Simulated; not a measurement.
YbNi₂

Input

```
crystal:
  lattice:
    - [7.1394049824, 0.0, 0.0]
    - [0.0, -7.1394049824, 0.0]
    - [0.0, 0.0, -7.1394049824]
  atoms:
    - { symbol: Yb, position: [0.75, 0.75, 0.75] }
    - { symbol: Yb, position: [0.25, 0.25, 0.75] }
    - { symbol: Yb, position: [0.25, 0.75, 0.25] }
    - { symbol: Yb, position: [0.75, 0.25, 0.25] }
    - { symbol: Yb, position: [0.5, 0.0, 0.0] }
    - { symbol: Yb, position: [0.0, 0.5, 0.0] }
    - { symbol: Yb, position: [0.0, 0.0, 0.5] }
    - { symbol: Yb, position: [0.5, 0.5, 0.5] }
    - { symbol: Ni, position: [0.125, 0.375, 0.375], spin: 0.15 }
    - { symbol: Ni, position: [0.625, 0.875, 0.375], spin: 0.15 }
    - { symbol: Ni, position: [0.625, 0.375, 0.875], spin: 0.15 }
    - { symbol: Ni, position: [0.125, 0.875, 0.875], spin: 0.15 }
    - { symbol: Ni, position: [0.125, 0.125, 0.125], spin: 0.15 }
    - { symbol: Ni, position: [0.625, 0.625, 0.125], spin: 0.15 }
    - { symbol: Ni, position: [0.625, 0.125, 0.625], spin: 0.15 }
    - { symbol: Ni, position: [0.125, 0.625, 0.625], spin: 0.15 }
    - { symbol: Ni, position: [0.375, 0.375, 0.125], spin: 0.15 }
    - { symbol: Ni, position: [0.875, 0.875, 0.125], spin: 0.15 }
    - { symbol: Ni, position: [0.875, 0.375, 0.625], spin: 0.15 }
    - { symbol: Ni, position: [0.375, 0.875, 0.625], spin: 0.15 }
    - { symbol: Ni, position: [0.375, 0.125, 0.375], spin: 0.15 }
    - { symbol: Ni, position: [0.875, 0.625, 0.375], spin: 0.15 }
    - { symbol: Ni, position: [0.875, 0.125, 0.875], spin: 0.15 }
    - { symbol: Ni, position: [0.375, 0.625, 0.875], spin: 0.15 }
basis:
  ecutwfc: 420
  xc_grid: 2
kpoints:
  mp_grid: { grid: [3, 3, 3], shift: [0.0, 0.0, 0.0] }
hamiltonian:
  xc: pbe
scf:
  occupations: { method: gaussian, width: 0.05 }
  lower_state_search: "off"
output:
  forces: true
  stress: true
  eigenvalues: true
  populations: true
  write_density: true
  write_potential: true
  elf: true
  volumetric_format: npy
magnetization:
  spin_polarized: true
```

Launched as:

```sh
dft run input.yaml --threads 8 --pin off --max-ram 14336MiB --backend cpu --events-out ev --progress --plain --runs-dir out
```

Below, planes, directions and counts refer to the conventional cell (a = 7.14 Å, b = 7.14 Å, c = 7.14 Å, α = 90.00°, β = 90.00°, γ = 90.00°).

Space group Fd-3m; a generated structure, not necessarily the stable one; built by placing these elements on a known structure type; no Hubbard U on the f states and no spin–orbit coupling; spin-polarised.

The calculation used DFT PBE, scalar-relativistic, plane waves, PAW.

**What will maps of the valence pseudo-density and electron localisation function show?**

Ni–Ni (2.52 Å): ρ at the midpoint is about 0.31 e/Å³; the ELF is about 0.30 at the midpoint: no localised pair shows between them.
Yb–Ni (2.96 Å): ρ is about 0.18 e/Å³ halfway; the ELF is about 0.15 at the midpoint: no shared electron pair shows on this line.
Yb–Yb (3.09 Å): ρ is about 0.12 e/Å³ halfway; the ELF is about 0.05 at the midpoint; no shared electron pair shows on this line.

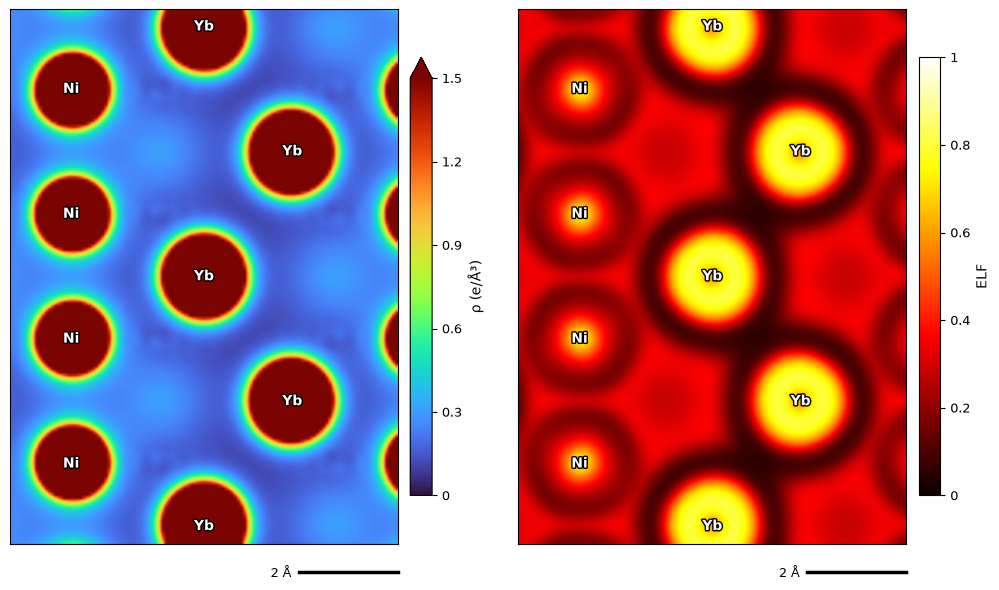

Computed valence pseudo-density and electron localisation function on the (101) plane of the conventional cell, in this order. 

In a PAW calculation such maps are meaningful between the atoms, not at the nuclei.

Time and hardware: the PBE single point behind this (24 atoms in its input) took 14 s on 8 threads of AMD EPYC 9R45 (Zen 5), with a peak memory of 3.2 GiB. The host was shared, and the program was a development build.
